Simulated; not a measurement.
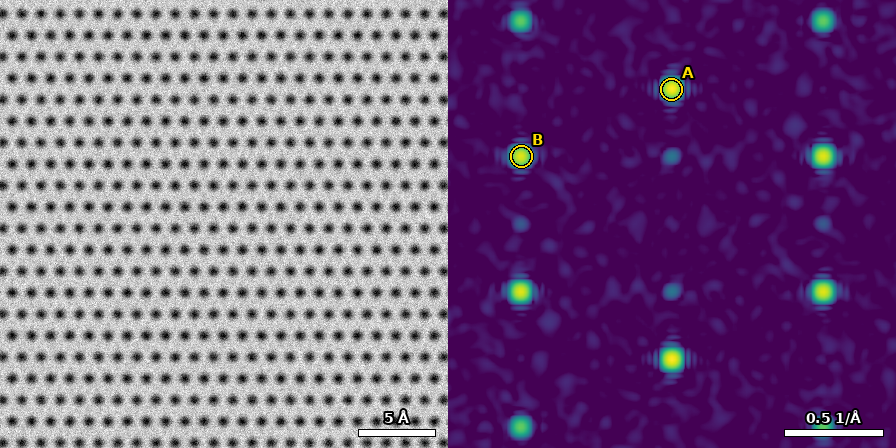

Phase-contrast TEM-like image of GaAs (F-43m, No. 216) along [210]. Simulated in the weak-phase-object approximation with neutral-atom potentials: 300 kV, Cs = 10 µm, defocus −53 Å (negative is underfocus), defocus spread 8 Å, aperture 1.62 1/Å. Shot noise was added. Structure used: the end point of a relaxation with DFT PBE, scalar-relativistic, plane waves, PAW; the starting structure was generated, so it need not be a known form of this composition.

The right panel is the modulus of the image's Fourier transform on a logarithmic scale.

a = 5.746 Å, b = 5.746 Å, c = 5.746 Å, α = 90.00°, β = 90.00°, γ = 90.00°

### Index the marked spots and give their plane spacings (the zone axis points at the viewer; indices equivalent by symmetry, or all signs reversed, are as good).

A: (0 0 -4), d = 1.44 Å; B: (-2 4 -2), d = 1.17 Å. A and B enclose 66°, and every spot obeys the zone law hu + kv + lw = 0 for [210].

Run time: the PBE cell relaxation behind this (6 atoms in its input) took 2.1 min of wall time on one thread of Intel Xeon Platinum 8488C (Sapphire Rapids), with a peak memory of 0.69 GiB. The host was shared with other jobs. The program was a development build.
